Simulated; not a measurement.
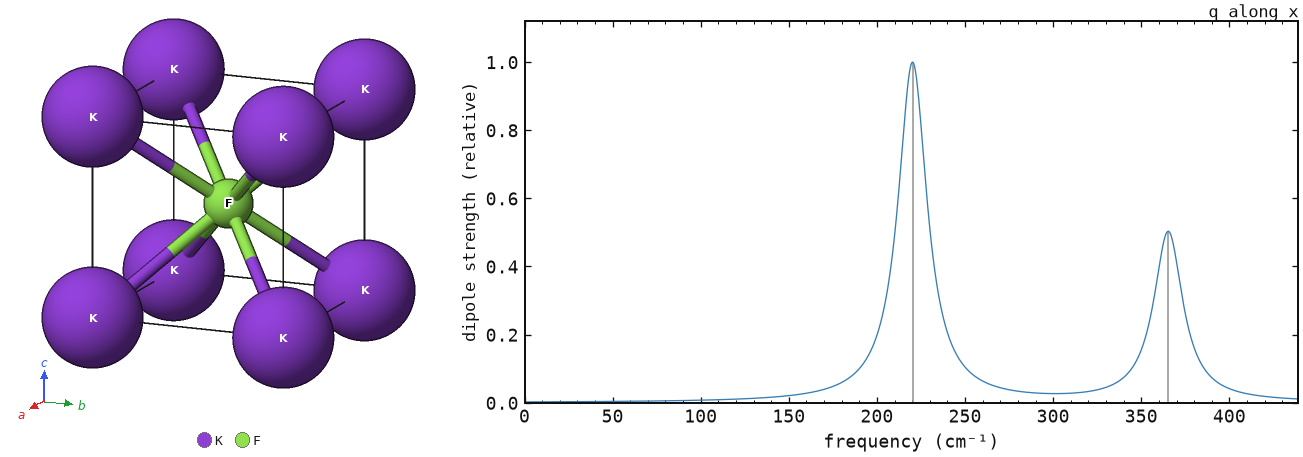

The plot gives the computed polar optical modes, transverse and longitudinal, approaching the zone centre along x for KF, space group Pm-3m (No. 221) (cell built by us, not taken from a database). Lines are broadened by Lorentzians of 20 cm⁻¹ full width; the spectrum is scaled to its strongest line. The conventional cell is drawn beside the plot.

The given structure:
```
K F
1.0
     3.03610    0.00000    0.00000
     0.00000    3.03610    0.00000
     0.00000    0.00000    3.03610
K F
1 1
Direct
  0.00000 0.00000 0.00000
  0.50000 0.50000 0.50000
```

Method: optical phonons of an insulator on the approach to the zone centre along x, y and z with the field of polar modes, imaginary frequencies are negative; plane waves with PAW datasets. Level: PBEsol, no spin polarisation.

wave cutoff 420 eV; k mesh 8×8×8; occupations fixed; pressure 7.4 GPa.

### Which of the stronger lines are transverse and which longitudinal?

The transverse (TO, twofold) lines lie at 220.2 and the longitudinal (LO) ones at 365.3 cm⁻¹, the same along x, y and z by the cubic symmetry.

Cost: the PBEsol phonon run behind this took 31 s (wall time) on one thread (processor not recorded). The command was `dft run input.yaml --threads 1 --pin off --max-ram 1228MiB --backend cpu --events-out ev --progress --plain --runs-dir out`. The program was a development build.
